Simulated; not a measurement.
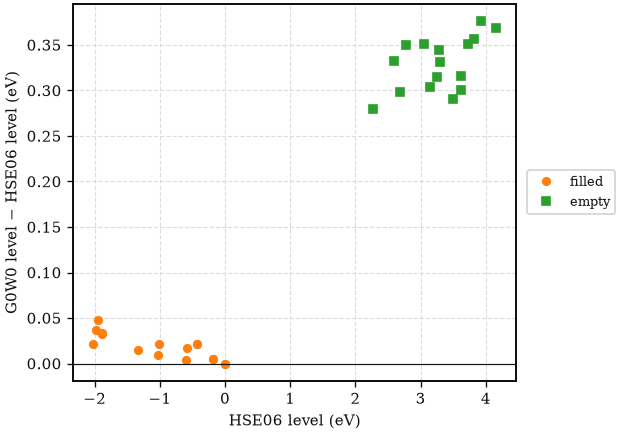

Change of each level from HSE06 to G0W0 against its HSE06 energy, both sets counted from their own valence top.

System: AlGaP₂ (ordered alloy on zincblende lattice), space group R3m (No. 160), 4 atoms in the primitive cell, relaxed with r2SCAN; a = 3.865 Å, c = 18.934 Å (hexagonal axes). Starting point: HSE06, built-in PAW set, no spin polarisation, no spin-orbit coupling, 4×4×4 k mesh, 420 eV cutoff, fixed occupations. Many-body step: G0W0 with empty bands 447, screening cutoff 180 eV and frequency treatment contour deformation.

Question: By how much does the gap open?

Answer: Over the k points that were corrected, the smallest gap goes from 2.27 eV in HSE06 (Γ to F) to 2.55 eV in G0W0 (Γ to F), a change of +0.28 eV (+12 %).

Question: Is the valence band stretched or squeezed?

Answer: Down to 2.0 eV under the top, the filled levels keep their depth under the top to within 0.05 eV.

Question: What are the quasiparticle weights at the band edges?

Answer: The quasiparticle weight (renormalisation factor) lies between 0.78 and 0.81 for the top filled and first empty levels.

```
k point  HSE06 direct gap (eV)  G0W0 direct gap (eV)
      Γ                   2.77                  3.12
      F                   3.28                  3.54
      Z                   3.72                  4.04
```

The k mesh is coarse (spacing up to 0.48 Å⁻¹), so the values aren't converged, least of all with exact exchange. The filled d shell of Ga makes GW gaps converge slowly, so they lie under their value at the basis limit. The PAW data sets were made with another functional. The cell was built by a generator and needn't be a form met in nature. Bands, cutoffs and mesh are finite, so these values aren't at the basis limit.

The run behind this (4 atoms in its input) took 69 s of wall time on one NVIDIA H100 GPU, with 2 threads of AMD EPYC 7R13 (Zen 3). The host was shared, and the program was a development build.
